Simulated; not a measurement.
**SrTiO3: geometry relaxation**

SrTiO3 (Pm-3m, 5 atoms in the cell), computed with DFT, PBE, plane-wave PAW, default files, scalar-relativistic, frozen cores, no spin polarisation.

Its volume is 1.06 times that of the source entry. It belongs to a series of runs on one base structure; here: volume scaled by 1.06, ions relaxed. Figures and captions count atoms from 1; the log counts them from 0 in places.

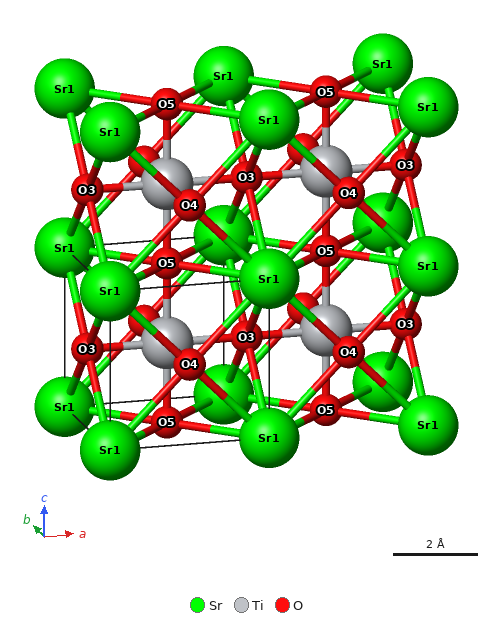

The starting structure (ball-and-stick view of the cell of the calculation, repeated 2 × 1 × 2, seen slightly off an axis; atoms are numbered from 1 in the order of the input).

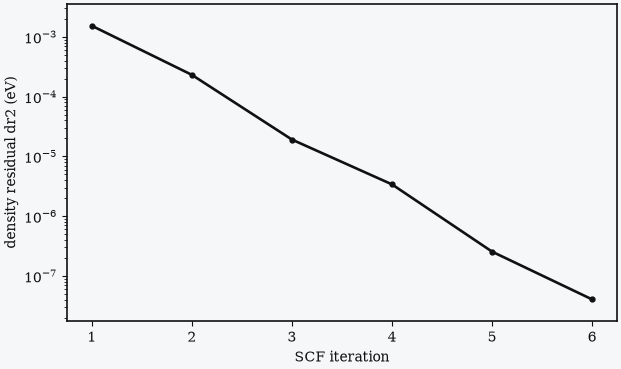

Convergence of the self-consistent field: density residual dr2 against the SCF iteration. The residual falls at every step.

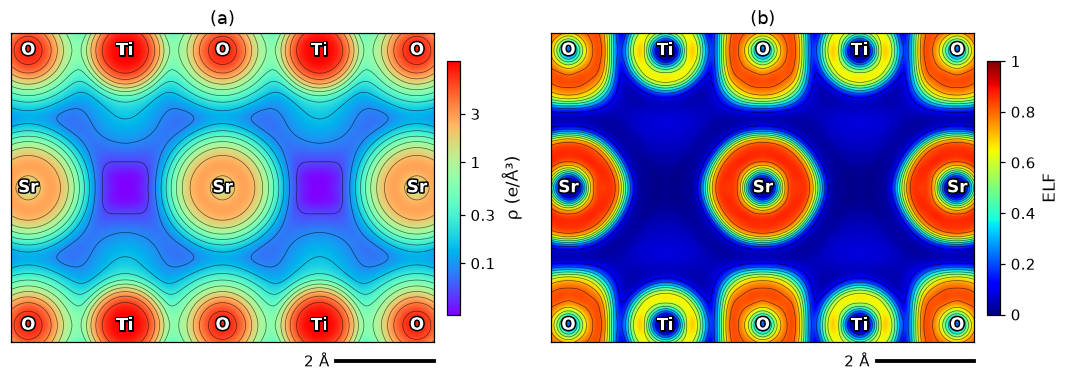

(a) valence electron density; (b) ELF on the (110) plane of the conventional cell. Atoms in the plane: Sr, Ti and O. Ti–O (1.99 Å): ρ is about 0.65 e/Å³ halfway; the ELF is about 0.20 at the midpoint. Sr–O (2.82 Å): ρ is about 0.13 e/Å³ halfway; the ELF is about 0.05 at the midpoint (ionic bonding with no shared pair). Away from the nuclei the density in this plane falls to 0.03 e/Å³ at its lowest. The strong features right at Sr and Ti lie inside the PAW spheres (semicore, d or f shells) and say nothing about bonding. The plotted fields are those of the smooth pseudo-waves, so they aren't physical inside the PAW spheres.

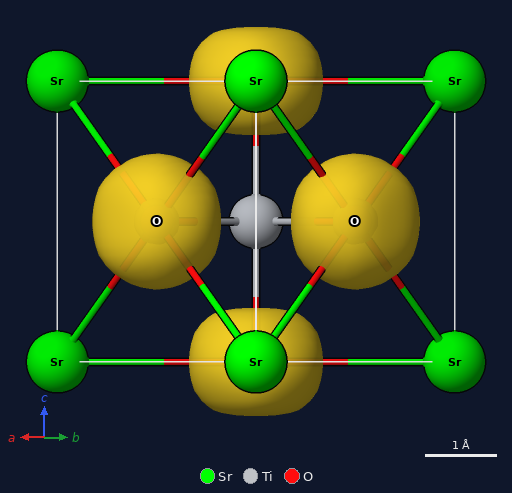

Isosurface of the electron localisation function at 0.65 (yellow), seen along [110]. Only the valence region is drawn (cores and ρ < 0.01 e/Å³ removed). Sticks mark near contacts. The outline is the cell set on symmetry axes. Values along some short contacts: Ti–O (1.99 Å): the ELF is about 0.20 at the midpoint. Sr–O (2.82 Å): the ELF is about 0.05 at the midpoint, which marks a largely ionic contact.

The input and output of the run follow.

Input:
```yaml
crystal:
  lattice:
    - [3.9815880716, 0.0, 0.0]
    - [0.0, 3.9815880716, 0.0]
    - [0.0, 0.0, 3.9815880716]
  atoms:
    - { symbol: Sr, position: [0.0, 0.0, 0.0] }
    - { symbol: Ti, position: [0.5, 0.5, 0.5] }
    - { symbol: O, position: [0.0, 0.5, 0.5] }
    - { symbol: O, position: [0.5, 0.0, 0.5] }
    - { symbol: O, position: [0.5, 0.5, 0.0] }
kpoints:
  mp_grid: { grid: [8, 8, 8] }
scf:
  occupations: { method: fermi_dirac, width: 0.02 }
hamiltonian:
  xc: pbe
  pseudopotentials: { kind: paw, frozen_core: stored }
output:
  forces: true
  stress: true
  populations: true
  efg: { quadrupole_moments_barn: { Sr: 0.305, Ti: 0.247, O: -0.02558 } }
  write_density: true
  write_potential: true
  elf: true
  volumetric_format: npy
relax:
  f_tol: 0.02
  max_steps: 60
```

Launch command:
```bash
dft run input.yaml --threads 1 --pin off --max-ram 3072MiB --backend cpu --events-out ev --progress --plain --runs-dir out
```

Log:
```
Warning: output.stress: scf.convergence.dr2_threshold = 1e-7 eV (the SCF's general default) is looser than the 5e-10 eV advised for a printed stress (1e-10 eV for each atom of the cell: 5). What an SCF threshold leaves in a stress goes as its square root, and in the free energy as the threshold itself, and one threshold admits the most on a small cell: of the crystals measured, under no hybrid functional and no lock of the moments, on runs that ended without the residual-converged pass, on stresses that held no estimate of that error, the worst erred by over 100 MPa in a component at 1e-7 eV an atom and by under 5 at 1e-10. Every solve of this run answers to scf.convergence.dr2_threshold, and the tensor of one is reported: a single SCF on the reported geometry and on this run's grids (its basis.xc_grid and basis.ecutrho_ratio typed), with scf.convergence.dr2_threshold at 5e-10 eV or tighter, prints it and tightens no other solve. Else set scf.convergence.dr2_threshold to 5e-10 eV or tighter. The threshold is an SCF's pass mark: one that does not reach it within its budget of iterations ends unconverged, or closes short of it on a stop that the run arms, and scf.convergence.dr2_threshold's page says what that costs each kind of run
Sr: output.efg is read without spin–orbit coupling, which moves field gradients at and beside such atoms by some per cent and up to a factor of two; PAW files take it under magnetization.noncollinear and magnetization.spin_orbit
Engine: dft, x86_64-unknown-linux-gnu
Pseudopotentials: kind: paw
Pseudopotential: Sr, paw, valence charge 10, recommended cutoff 420 eV (normal), Sr.paw
Pseudopotential: Ti, paw, valence charge 12, recommended cutoff 420 eV (normal), Ti.paw
Pseudopotential: O, paw, valence charge 6, recommended cutoff 420 eV (normal), O.paw
Functional definition: PBE
  parameter kappa = 0.804
  parameter beta = 0.06672455060314922
  exchange = pbe_x(kappa = kappa, mu = beta*pi^2/3)
  correlation = pbe_c(beta = beta)
Crystal: 5 atoms, lattice volume = 63.120 Å³
Basis set: ecut = 420 eV, 1237 PW (Γ), exchange–correlation on 54×54×54 points (8 copies of the dense FFT grid, shifted against one another)
Bands: 25, of which v1, the nominal top of the filled ones, is band 20 counted from 1 (19 counted from 0)
Symmetry: 48 space group operations
Space group: Pm-3m (ITA 221), of the structure as read, at distance tolerance 4.0e-5 Å
k-points: 35 of 512
Non-local potential: Sr, projectors of the file, l = 0: 3, l = 1: 2, l = 2: 2
Non-local potential: Ti, projectors of the file, l = 0: 3, l = 1: 2, l = 2: 3, l = 3: 1
Non-local potential: O, projectors of the file, l = 0: 2, l = 1: 2, l = 2: 1
PAW form: soft (Blöchl's): semilocal exchange-correlation on the pseudo side does not see the compensation charge
PAW one-centre angular grid: Sr, 110 points (default); XC on 64 Gauss nodes
PAW one-centre angular grid: Ti, 590 points (default); XC on 64 Gauss nodes
PAW one-centre angular grid: O, 110 points (default); XC on 64 Gauss nodes
Initial density: superposition of atomic densities (neutral atoms: chi_scale 0, normalization atom), corrected by the library's trained network
Initial wavefunctions: pseudopotential atomic-orbital guess
Functional: x = pbe(κ = 0.804, μ = 0.2195149727645171), c = pbe(β = 0.06672455060314922)
SCF iter   1: F=—  HF=-7754.448772 eV  |F-HF|=—  |Δ(HF+E_count)|=         —  Δρ=1.91e-3  dr2=1.53e-3  ethr=1.77e-3  ⟨swp⟩=7.6  Hψ=4689  notcnv=0
preconditioner: auto → Resta (q_TF=auto, 2.529 Å⁻¹)  ε∞=5.7  [insulator: Δε(μ)=1.753 eV  Ē_g=11.837 eV  σ=0.020 eV  W_gap=1.00  n_scr=18 (ndim 8)  ℏωp=25.6 eV  f_vac=0.002  D(μ)=0.00/eV (n_scr^D=0)  ε∞_Penn≈5.7]
SCF iter   2: F=—  HF=-7754.451047 eV  |F-HF|=—  |Δ(HF+E_count)|=   2.28e-3  Δρ=8.53e-4  dr2=2.31e-4  ethr=3.82e-6  ⟨swp⟩=3.1  Hψ=1905  notcnv=0  defer=18
SCF iter   3: F=—  HF=-7754.451175 eV  |F-HF|=—  |Δ(HF+E_count)|=   1.28e-4  Δρ=1.73e-4  dr2=1.91e-5  ethr=5.79e-7  ⟨swp⟩=2.4  Hψ=1164  notcnv=0  defer=20
SCF iter   4: F=—  HF=-7754.450486 eV  |F-HF|=—  |Δ(HF+E_count)|=   6.89e-4  Δρ=6.07e-5  dr2=3.40e-6  ethr=4.77e-8  ⟨swp⟩=2.0  Hψ=1478  notcnv=0  defer=20
SCF iter   5: F=—  HF=-7754.450486 eV  |F-HF|=—  |Δ(HF+E_count)|=   3.83e-7  Δρ=1.92e-5  dr2=2.55e-7  ethr=8.50e-9  ⟨swp⟩=2.0  Hψ=975  notcnv=0  defer=20
SCF iter   6: F=-7754.450485 eV  HF=-7754.450486 eV  |F-HF|=2.21e-8  |Δ(HF+E_count)|=   5.30e-8  Δρ=7.84e-6  dr2=4.05e-8  ethr=2.50e-10  ⟨swp⟩=9.4  Hψ=5976  notcnv=0
SCF 1 converged in 6 iterations: F = -7754.450485 eV  dr2 = 4.05e-8
  greatest PAW one-centre occupation: 0.999 electrons in one spin orbital (limit 2), on the Ti atom at site 1 (counted from 0), in its partial waves of l = 0
relax step   1: F+E_penalty+E_count = -7754.45048548 eV  Δ(F+E_penalty+E_count) = +0.000e0 eV  max|allowed force component| = 2.705e-28 eV/Å  Δτ_max = 0.0000 Å  (6 SCF iters, accepted)
NSCF: frozen V_eff on 35 k-points
the band table was solved once a step of the walk had ended and its energy, with any forces and stress, was formed, with the checks that follow a solve (4413 applications of the Hamiltonian). They found nothing against the state; the energy, forces and stress were not computed again (output.eigenvalues in the input reference)
SCF converged after 6 iterations
Free energy (F): -7754.450485 eV
Harris-Foulkes:  -7754.450486 eV  (|F-HF|=2.21e-8)
Internal energy: -7754.450485 eV  (E = F + TS)
E sigma→0 (E₀):  -7754.450485 eV
Fermi energy:    10.087551 eV
--- Per-component energies (eV) ---
  E_band       = -236.982576
  E_kinetic    = 1041.955612
  E_local      = -2457.843963  (includes V_loc(G=0)·N_el)
  E_nonlocal   = 347.590923
  E_hartree    = 857.347325
  E_xc         = -494.940159
  E_vxc        = -570.150114  (∫ρ·V_xc dr)
  E_paw        = -4212.881322  (= ΣΔE_a)
  E_vpaw       = -313.236350  (= ΣTr[D̂ρ^β])
  E_aug_tail   = 0.007523  (compensation charges beyond the density's cutoff)
  E_ewald      = -2835.686426
  E_smearing   = -0.000000  (= −TS)
  E_closure    = -0.000000  (closes the sum)
  Σ components = -7754.450485   (vs F -7754.450485, Δ=0.00e0)
--- Forces (eV/Å), atoms counted from 1 ---
  atom   1  Sr     0.00000000    -0.00000000    -0.00000000
  atom   2  Ti    -0.00000000     0.00000000     0.00000000
  atom   3  O     -0.00000000    -0.00000000     0.00000000
  atom   4  O     -0.00000000     0.00000000     0.00000000
  atom   5  O     -0.00000000     0.00000000    -0.00000000
  max |Σ_I F_I| component: 4.99e-28 eV/Å
--- Stress (GPa, compression-positive) ---
       -5.405475       0.000000      -0.000000
        0.000000      -5.405475      -0.000000
        0.000000       0.000000      -5.405475
  P = ⅓ Tr σ = -5.4055 GPa (-54.055 kbar)
--- PAW observables at the nuclei: V_zz in 10²¹ V/m², potentials from the cell's mean, atoms counted from 1 ---
  atom   1  Sr V_zz =    -0.000000   η = 0.0000   by run symmetry: forbidden   C_q = -0.0000 MHz
            electrostatic potential = -5511.383765 V   contact ρ = none
  atom   2  Ti V_zz =    +0.000000   η = 0.0000   by run symmetry: forbidden   C_q = +0.0000 MHz
            electrostatic potential = -2527.906732 V   contact ρ = none
  atom   3  O  V_zz =    +1.942719   η = 0.0000   by run symmetry: allowed   C_q = -1.2016 MHz
            electrostatic potential = -625.760296 V   contact ρ = none
  atom   4  O  V_zz =    +1.942719   η = 0.0000   by run symmetry: allowed   C_q = -1.2016 MHz
            electrostatic potential = -625.760296 V   contact ρ = none
  atom   5  O  V_zz =    +1.942719   η = 0.0000   by run symmetry: allowed   C_q = -1.2016 MHz
            electrostatic potential = -625.760296 V   contact ρ = none
--- Band table (eV; the first three rows and the last of 35) ---
  k-point 0: bands = ["-47.4385", "-23.7039", "-23.6611", "-23.6611", "-23.6611", "-8.0122", "-7.0804", "-7.0804", "-5.6802", "-5.6802", "-5.6802", "6.4361", "6.4361", "6.4361", "8.1198", "8.1198", "8.1198", "8.8213", "8.8213", "8.8213", "10.9713", "10.9713", "10.9713", "13.1373", "13.1373"]
  k-point 1: bands = ["-47.4383", "-23.7228", "-23.6607", "-23.6607", "-23.6474", "-8.0160", "-7.0923", "-7.0756", "-5.6747", "-5.6747", "-5.5855", "6.2464", "6.4324", "6.4324", "7.9319", "7.9319", "7.9976", "8.3776", "8.7302", "8.7302", "10.9911", "11.2887", "11.2887", "13.1386", "13.5722"]
  k-point 2: bands = ["-47.4380", "-23.7541", "-23.6600", "-23.6600", "-23.6286", "-8.0664", "-7.0641", "-7.0407", "-5.6615", "-5.6615", "-5.3903", "5.7738", "6.4316", "6.4316", "7.5206", "7.5206", "7.5916", "7.7292", "8.5985", "8.5985", "11.0400", "11.9296", "11.9296", "13.1411", "14.3486"]
  k-point 34: bands = ["-47.4357", "-23.7095", "-23.7095", "-23.7095", "-23.6583", "-6.8105", "-6.8105", "-6.8105", "-5.8913", "-5.8913", "-5.8913", "4.6968", "5.2443", "5.2443", "5.6426", "5.6426", "5.6426", "9.1975", "9.1975", "9.1975", "13.3242", "13.3242", "13.3242", "15.9459", "15.9459"]
--- Relaxed structure (1 steps of the walk, 1 accepted, 0 SCFs on fresh bases) ---
  F+E_penalty+E_count = -7754.45048548 eV   max|allowed force component| = 2.705e-28 eV/Å
  atoms:
    - { symbol: Sr, position: [0.0, 0.0, 0.0] }
    - { symbol: Ti, position: [0.5000000000000001, 0.5000000000000001, 0.5000000000000001] }
    - { symbol: O, position: [0.0, 0.5000000000000001, 0.5000000000000001] }
    - { symbol: O, position: [0.5000000000000001, 0.0, 0.5000000000000001] }
    - { symbol: O, position: [0.5000000000000001, 0.5000000000000001, 0.0] }
--- Löwdin populations: 5 sites ---
  site symbol       q [e]
     0     Sr      8.2750
     1     Ti     10.7810
     2      O      6.8775
     3      O      6.8775
     4      O      6.8775
  spilling = 0.007789 (of n_electrons = 40.000000)
```

File populations.tsv:
```
# site	symbol	l	j	q
# orbitals = lowdin
# n_electrons = 40.000000
# spilling = 0.007789
0	Sr	0_4S	-	1.961652
0	Sr	0_5S	-	0.335333
0	Sr	1_4P	-	5.978029
1	Ti	0_3S	-	1.920368
1	Ti	0_4S	-	0.487568
1	Ti	1_3P	-	5.988301
1	Ti	2_3D	-	2.384786
2	O	0_2S	-	1.797570
2	O	1_2P	-	5.079896
3	O	0_2S	-	1.797570
3	O	1_2P	-	5.079896
4	O	0_2S	-	1.797570
4	O	1_2P	-	5.079896
```

File rho_z.tsv:
```
# z_ang	rho[e/angstrom^3]
# format = dft-planar-average/11
# lattice	3.981588072	0.000000000	0.000000000
# lattice	0.000000000	3.981588072	0.000000000
# lattice	0.000000000	0.000000000	3.981588072
# sites	5
# site	38	0.000000000	0.000000000	0.000000000
# site	22	1.990794036	1.990794036	1.990794036
# site	8	0.000000000	1.990794036	1.990794036
# site	8	1.990794036	0.000000000	1.990794036
# site	8	1.990794036	1.990794036	0.000000000
0.000000	8.362175e-1
0.147466	7.999442e-1
0.294932	6.951347e-1
0.442399	5.447893e-1
0.589865	3.931417e-1
0.737331	2.757487e-1
0.884797	2.067445e-1
1.032264	1.901032e-1
1.179730	2.334285e-1
1.327196	3.635307e-1
1.474662	6.144156e-1
1.622128	9.698721e-1
1.769595	1.319867e0
1.917061	1.530265e0
2.064527	1.530265e0
2.211993	1.319867e0
2.359460	9.698721e-1
2.506926	6.144156e-1
2.654392	3.635307e-1
2.801858	2.334285e-1
2.949324	1.901032e-1
3.096791	2.067445e-1
3.244257	2.757487e-1
3.391723	3.931417e-1
3.539189	5.447893e-1
3.686656	6.951347e-1
3.834122	7.999442e-1
```

File v_z.tsv:
```
# z_ang	v_es[eV]	v_tot[eV]
# format = dft-planar-average/11
# xc	pbe
# density_cutoff_ev	1680
# datasets	Sr=:simpson_from_first_knot:soft	Ti=:simpson_from_first_knot:soft	O=:simpson_from_first_knot:soft
# lattice	3.981588072	0.000000000	0.000000000
# lattice	0.000000000	3.981588072	0.000000000
# lattice	0.000000000	0.000000000	3.981588072
# sites	5
# site	38	0.000000000	0.000000000	0.000000000
# site	22	1.990794036	1.990794036	1.990794036
# site	8	0.000000000	1.990794036	1.990794036
# site	8	1.990794036	0.000000000	1.990794036
# site	8	1.990794036	1.990794036	0.000000000
0.000000	-5.840913e0	-1.803131e1
0.147466	-4.809966e0	-1.681040e1
0.294932	-1.966947e0	-1.344829e1
0.442399	1.837010e0	-8.884969e0
0.589865	5.701860e0	-4.186449e0
0.737331	8.434875e0	-7.205328e-1
0.884797	9.688962e0	9.866289e-1
1.032264	9.955225e0	1.311998e0
1.179730	9.460167e0	4.665539e-1
1.327196	7.946643e0	-2.054020e0
1.474662	5.155727e0	-6.137127e0
1.622128	2.325768e0	-1.015594e1
1.769595	8.772846e-2	-1.325650e1
1.917061	-1.191730e0	-1.497388e1
2.064527	-1.191730e0	-1.497388e1
2.211993	8.772846e-2	-1.325650e1
2.359460	2.325768e0	-1.015594e1
2.506926	5.155727e0	-6.137127e0
2.654392	7.946643e0	-2.054020e0
2.801858	9.460167e0	4.665539e-1
2.949324	9.955225e0	1.311998e0
3.096791	9.688962e0	9.866289e-1
3.244257	8.434875e0	-7.205328e-1
3.391723	5.701860e0	-4.186449e0
3.539189	1.837010e0	-8.884969e0
3.686656	-1.966947e0	-1.344829e1
3.834122	-4.809966e0	-1.681040e1
```

Results in brief:

```json
{"quantity": "outcome", "value": "converged"}
{"quantity": "space group (tolerance 0.01 Å)", "value": "Pm-3m (221)"}
{"quantity": "electrons treated", "value": "40"}
{"quantity": "free energy", "value": "−7754.4505 eV"}
{"quantity": "Fermi energy", "value": "10.088 eV"}
{"quantity": "gap on the k-point mesh", "value": "1.77 eV"}
{"quantity": "pressure", "value": "−5.41 GPa"}
{"quantity": "final volume", "value": "63.12 Å³"}
{"quantity": "field gradient V_zz (10²¹ V/m²)", "value": "Sr 0.0000, Ti 0.0000, O 1.94, O 1.94, O 1.94"}
{"quantity": "largest force (length of the vector), held atoms and coordinates included", "value": "under 0.001 eV/Å"}
{"quantity": "hardware", "value": "1 thread of Intel Xeon @ 2.50GHz (Skylake/Cascade Lake), 189 GiB of memory available, shared host"}
{"quantity": "wall time", "value": "13 s"}
{"quantity": "peak memory", "value": "0.4 GiB"}
```

Notes:

The input already met the tolerances, so nothing moved. Warnings of the run: the field gradients leave out spin–orbit coupling; the SCF threshold is looser than advised for the printed stress. The cell is under a tension of 5.4 GPa at this level, so it is not at its volume of zero pressure.

Remarks:

Warnings of the run: the field gradients leave out spin–orbit coupling; the SCF threshold is looser than advised for the printed stress. The cell is under a tension of 5.4 GPa at this level, so it is not at its volume of zero pressure.
